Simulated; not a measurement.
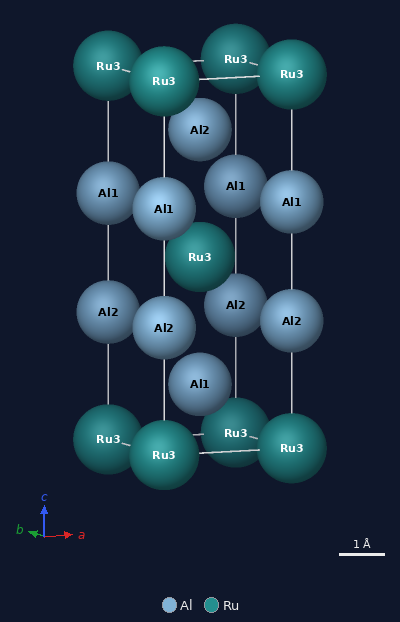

**Figure 1.** The structure (spheres-only view of the cell 2 times as large as that of the calculation, set on its symmetry axes, seen slightly off an axis; atoms are numbered from 1 in the order of the input).

**What a change does: single-point calculation on Al₂Ru**

System: Al₂Ru (I4/mmm, 3 atoms in the cell).
Method of the first run: DFT, r2SCAN, plane waves, PAW, no spin polarisation.

Text and figures count atoms from 1; the logs count them from 0 in places.

### Input file, the first run
```yaml
crystal:
  lattice:
    - [-1.5609713034, 1.5609713034, 4.2222304652]
    - [1.5609713034, -1.5609713034, 4.2222304652]
    - [1.5609713034, 1.5609713034, -4.2222304652]
  atoms:
    - { symbol: Al, position: [0.659088926, 0.659088926, 0.0] }
    - { symbol: Al, position: [0.340911074, 0.340911074, 0.0] }
    - { symbol: Ru, position: [0.0, 0.0, 0.0] }
kpoints:
  mp_grid: { grid: [16, 16, 16] }
scf:
  occupations: { method: fermi_dirac, width: 0.01 }
hamiltonian:
  xc: r2scan
  pseudopotentials: { kind: paw }
output:
  forces: true
  stress: true
  eigenvalues: true
  populations: true
```

Launched with:
```bash
dft run input.yaml --threads 1 --pin off --max-ram 3072MiB --backend cpu --events-out ev --progress --plain --runs-dir out
```

Hardware: 1 thread of Intel Xeon @ 2.90GHz (Ice Lake), 64 GiB of memory available, shared host.

### Output, shortened to warnings, some set-up lines, iterations and results (the first run)
```
Basis set: ecut = 500 eV, 1047 PW (Γ), FFT grids on a1+a3, a2+a3, a3, exchange–correlation on 96×96×144 points (64 copies of the dense FFT grid, shifted against one another)
Symmetry: 16 space group operations
k-points: 349 of 4096
Initial density: superposition of atomic densities (neutral atoms: chi_scale 0, normalization atom), corrected by the library's trained network
[...]
SCF iter   1: F=—  HF=-6973.751725 eV  |F-HF|=—  |Δ(HF+E_count)|=         —  Δρ=8.73e-3  dr2=1.75e-2  dr2_τ=3.64e-2  ethr=1.77e-3  ⟨swp⟩=6.1  Hψ=30400  notcnv=0
SCF iter   2: F=—  HF=-6973.775354 eV  |F-HF|=—  |Δ(HF+E_count)|=   2.36e-2  Δρ=4.95e-3  dr2=6.82e-3  dr2_τ=1.66e-4  ethr=7.93e-5  ⟨swp⟩=2.0  Hψ=12046  notcnv=0
SCF iter   3: F=—  HF=-6973.778212 eV  |F-HF|=—  |Δ(HF+E_count)|=   2.86e-3  Δρ=6.17e-3  dr2=2.62e-2  dr2_τ=1.70e-3  ethr=3.10e-5  ⟨swp⟩=2.1  Hψ=9232  notcnv=0  recentre
SCF iter   4: F=—  HF=-6973.773729 eV  |F-HF|=—  |Δ(HF+E_count)|=   4.48e-3  Δρ=9.62e-4  dr2=4.44e-4  dr2_τ=4.52e-5  ethr=3.10e-5  ⟨swp⟩=2.7  Hψ=10237  notcnv=0
SCF iter   5: F=—  HF=-6973.773682 eV  |F-HF|=—  |Δ(HF+E_count)|=   4.70e-5  Δρ=2.16e-4  dr2=1.15e-5  dr2_τ=8.45e-7  ethr=2.02e-6  ⟨swp⟩=2.3  Hψ=8205  notcnv=0
SCF iter   6: F=—  HF=-6973.773687 eV  |F-HF|=—  |Δ(HF+E_count)|=   5.27e-6  Δρ=1.97e-5  dr2=5.68e-8  dr2_τ=2.76e-8  ethr=4.55e-10  ⟨swp⟩=3.7  Hψ=24225  notcnv=0
SCF iter   7: F=-6973.773687 eV  HF=-6973.773687 eV  |F-HF|=1.62e-10  |Δ(HF+E_count)|=   6.72e-8  Δρ=3.01e-6  dr2=2.23e-9  dr2_τ=8.08e-10  ethr=2.58e-10  ⟨swp⟩=2.7  Hψ=20403  …
SCF 1 converged in 7 iterations: F = -6973.773687 eV  dr2 = 2.23e-9
SCF converged after 7 iterations
Free energy (F): -6973.773687 eV
Harris-Foulkes:  -6973.773687 eV  (|F-HF|=1.62e-10)
Internal energy: -6973.773640 eV  (E = F + TS)
E sigma→0 (E₀):  -6973.773664 eV
Entropy (-TS):   -0.000047 eV (-0.016 meV/atom)
Fermi energy:    14.156976 eV
--- Per-component energies (eV) ---
  E_band       = -161.616264
  E_kinetic    = 566.691883
  E_local      = -2143.479731  (includes V_loc(G=0)·N_el)
  E_nonlocal   = 362.368180
  E_hartree    = 800.514520
  E_xc         = -260.641782
  E_vxc        = -333.814457  (∫ρ·V_xc dr)
  E_paw        = -4425.975236  (= ΣΔE_a)
  E_vpaw       = -236.192289  (= ΣTr[D̂ρ^β])
  E_aug_tail   = 0.000085  (compensation charges beyond the density's cutoff)
  E_vtau       = 21.780257  (kinetic-family band-sum trace: ∫τ·v_τ [+ j·A + Jᵃ·Aᵃ] dr)
  E_ewald      = -1872.820388
  E_core_change = -0.431172  (= ΣΔE_core)
  E_smearing   = -0.000047  (= −TS)
  E_closure    = 0.000000  (closes the sum)
  Σ components = -6973.773687   (vs F -6973.773687, Δ=0.00e0)
--- Forces (eV/Å), atoms counted from 1 ---
  atom   1  Al     0.00000000    -0.00000000     0.00265707
  atom   2  Al     0.00000000    -0.00000000    -0.00265707
  atom   3  Ru     0.00000000     0.00000000     0.00000000
  max |Σ_I F_I| component: 1.39e-17 eV/Å
--- Stress (GPa, compression-positive) ---
       -0.026737       0.000000       0.000000
        0.000000      -0.026737       0.000000
        0.000000       0.000000       0.035779
  P = ⅓ Tr σ = -0.0059 GPa (-0.059 kbar)
--- Löwdin populations: 3 sites ---
  site symbol       q [e]
     0     Al      2.9384
     1     Al      2.9384
     2     Ru     15.9773
  spilling = 0.006635 (of n_electrons = 22.000000)
```

The input of the second run differs as follows (lines with − go, lines with + come):
```diff
-  occupations: { method: fermi_dirac, width: 0.01 }
+  occupations: { method: fermi_dirac, width: 0.05 }
```

Predict how the results change.

The free energy of the second run is 0.15 meV per atom lower, which measures how much it depends on this numerical setting. The SCF takes 6 iterations against 7.

### Output, shortened to warnings, some set-up lines, iterations and results (the second run)
```
Basis set: ecut = 500 eV, 1047 PW (Γ), FFT grids on a1+a3, a2+a3, a3, exchange–correlation on 96×96×144 points (64 copies of the dense FFT grid, shifted against one another)
Symmetry: 16 space group operations
k-points: 349 of 4096
Initial density: superposition of atomic densities (neutral atoms: chi_scale 0, normalization atom), corrected by the library's trained network
[...]
SCF iter   1: F=—  HF=-6973.752072 eV  |F-HF|=—  |Δ(HF+E_count)|=         —  Δρ=8.61e-3  dr2=1.69e-2  dr2_τ=3.63e-2  ethr=1.77e-3  ⟨swp⟩=5.5  Hψ=29345  notcnv=0
SCF iter   2: F=—  HF=-6973.775200 eV  |F-HF|=—  |Δ(HF+E_count)|=   2.31e-2  Δρ=4.16e-3  dr2=6.77e-3  dr2_τ=4.50e-4  ethr=7.67e-5  ⟨swp⟩=2.0  Hψ=12326  notcnv=0
SCF iter   3: F=—  HF=-6973.776899 eV  |F-HF|=—  |Δ(HF+E_count)|=   1.70e-3  Δρ=5.23e-3  dr2=1.70e-2  dr2_τ=1.20e-3  ethr=3.08e-5  ⟨swp⟩=2.0  Hψ=9073  notcnv=0  recentre
SCF iter   4: F=—  HF=-6973.774131 eV  |F-HF|=—  |Δ(HF+E_count)|=   2.77e-3  Δρ=6.94e-4  dr2=7.48e-5  dr2_τ=9.76e-6  ethr=3.08e-5  ⟨swp⟩=2.5  Hψ=9274  notcnv=0
SCF iter   5: F=—  HF=-6973.774129 eV  |F-HF|=—  |Δ(HF+E_count)|=   1.49e-6  Δρ=2.36e-4  dr2=7.27e-6  dr2_τ=7.36e-7  ethr=3.40e-7  ⟨swp⟩=2.5  Hψ=9075  notcnv=0
SCF iter   6: F=-6973.774133 eV  HF=-6973.774133 eV  |F-HF|=5.91e-8  |Δ(HF+E_count)|=   3.50e-6  Δρ=2.55e-5  dr2=9.99e-8  dr2_τ=1.37e-8  ethr=4.55e-10  ⟨swp⟩=3.2  Hψ=24048  …
SCF 1 converged in 6 iterations: F = -6973.774133 eV  dr2 = 9.99e-8
SCF converged after 6 iterations
Free energy (F): -6973.774133 eV
Harris-Foulkes:  -6973.774133 eV  (|F-HF|=5.91e-8)
Internal energy: -6973.772959 eV  (E = F + TS)
E sigma→0 (E₀):  -6973.773546 eV
Entropy (-TS):   -0.001174 eV (-0.391 meV/atom)
Fermi energy:    14.086883 eV
--- Per-component energies (eV) ---
  E_band       = -161.588828
  E_kinetic    = 566.701467
  E_local      = -2143.526604  (includes V_loc(G=0)·N_el)
  E_nonlocal   = 362.376344
  E_hartree    = 800.548148
  E_xc         = -260.642023
  E_vxc        = -333.816444  (∫ρ·V_xc dr)
  E_paw        = -4425.978816  (= ΣΔE_a)
  E_vpaw       = -236.198046  (= ΣTr[D̂ρ^β])
  E_aug_tail   = 0.000085  (compensation charges beyond the density's cutoff)
  E_vtau       = 21.781367  (kinetic-family band-sum trace: ∫τ·v_τ [+ j·A + Jᵃ·Aᵃ] dr)
  E_ewald      = -1872.820388
  E_core_change = -0.431172  (= ΣΔE_core)
  E_smearing   = -0.001174  (= −TS)
  E_closure    = -0.000000  (closes the sum)
  Σ components = -6973.774133   (vs F -6973.774133, Δ=0.00e0)
--- Forces (eV/Å), atoms counted from 1 ---
  atom   1  Al    -0.00000000     0.00000000    -0.00085089
  atom   2  Al     0.00000000    -0.00000000     0.00085089
  atom   3  Ru     0.00000000     0.00000000     0.00000000
  max |Σ_I F_I| component: 1.04e-17 eV/Å
--- Stress (GPa, compression-positive) ---
       -0.004884       0.000000       0.000000
        0.000000      -0.004884       0.000000
       -0.000000       0.000000       0.003604
  P = ⅓ Tr σ = -0.0021 GPa (-0.021 kbar)
--- Löwdin populations: 3 sites ---
  site symbol       q [e]
     0     Al      2.9381
     1     Al      2.9381
     2     Ru     15.9779
  spilling = 0.006635 (of n_electrons = 22.000000)
```

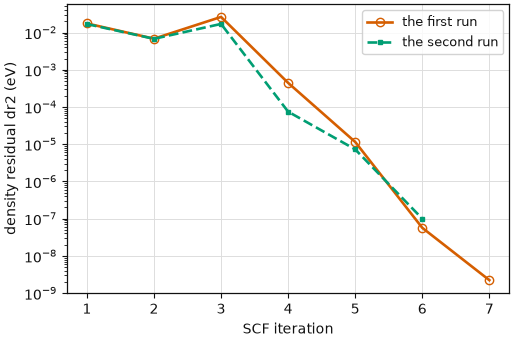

**Figure 2.** Convergence of the two runs: density residual dr2 against the SCF iteration. The first run takes 7 iterations in all, and the second run takes 6.

### The two runs side by side

| quantity | the first run | the second run |
| --- | --- | --- |
| outcome | converged | converged |
| free energy per atom (eV) | −2324.5912 | −2324.5914 |
| pressure (GPa) | −0.01 | 0.00 |
| largest force (eV/Å) | 0.003 | 0.001 |
| SCF iterations | 7 | 6 |
| irreducible k-points | 349 | 349 |
| plane waves at Γ | 1047 | 1047 |
| wall time (shared host) | 26 s | 28 s |
